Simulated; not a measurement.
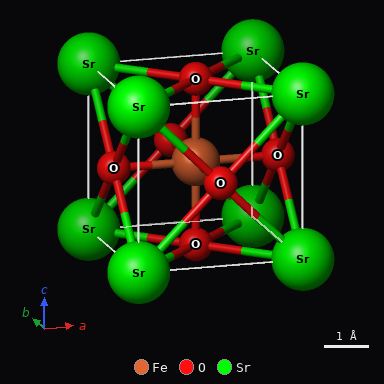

This ball-and-stick model is shown slightly off an axis. Lines trace the edges of the conventional unit cell. Cell: a = 3.96 Å, b = 3.96 Å, c = 3.96 Å, α = 90.00°, β = 90.00°, γ = 90.00°.

The structure is a generated cell, made by putting these elements into a known structure type (the compound may or may not exist in this form); no relaxation was done. It was run through an electronic-structure code as a DFT input.

Notes on the structure:

Answer. Formula: SrFeO3. Its lattice is primitive cubic, its space group Pm-3m (No. 221). The structure type is cubic perovskite. Counting shared atoms by their share gives 1 Sr, 1 Fe, 3 O, or 5 atoms. The neighbours of Fe are six O in an octahedral arrangement at about 2.0 Å. O is linked to four Sr and two Fe in a distorted octahedral arrangement (about 2.8 Å to Sr, 2.0 Å to Fe). The Sr atoms are each bonded to twelve O in a cuboctahedral arrangement at about 2.8 Å. The bonds build a three-dimensional framework.

Level of theory and settings: DFT, PAW plane waves, PBE+U, wavefunction cutoff 420 eV, k-points about 0.26 Å⁻¹ apart, Fermi-Dirac smearing of 0.1 eV, U_eff = 6.37 eV on Fe d, U_eff = 1.46 eV on O p, collinear spins.

Which atoms carry magnetic moments in this run, and how do they order?

Answer. The state reached is ferromagnetic. Sizes: Fe 3.8 μB; net moment 8.5 μB in the run's cell of 10 atoms.

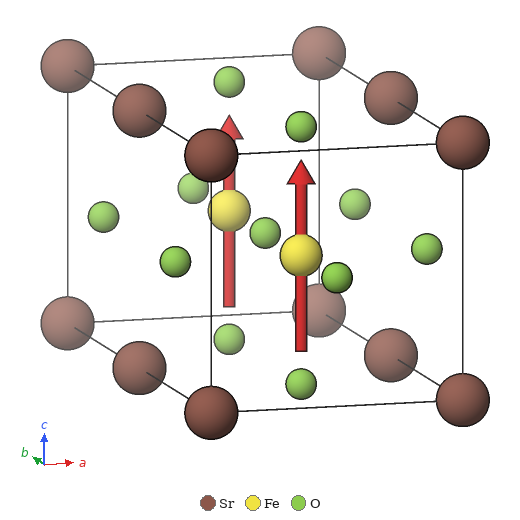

Site moments above 0.25 μB as arrows, small induced ones on non-metal atoms left out (red along the largest or up, blue against, purple across). The run's cell of 10 atoms is drawn, so axes and origin can differ from the first picture.

Metal or not?

Answer. No gap: in this calculation bands cross the Fermi level.

What charge does Bader's analysis assign to each element?

Answer. Sr +1.62 e; Fe +1.96 e; O -1.19 e.

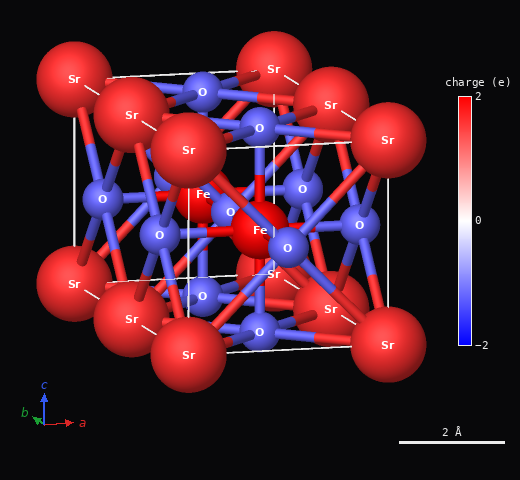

The atoms coloured by those charges. The run's cell of 10 atoms is drawn, so axes and origin can differ from the first picture.

Does this geometry sit at a stationary point of the energy?

Answer. No. All forces vanish to within 0.01 eV/Å. The pressure is -3.9 GPa, so the cell would contract.

The run behind this (10 atoms in its input) took 52 s of wall time on 2 threads (processor not recorded). The program was a development build.
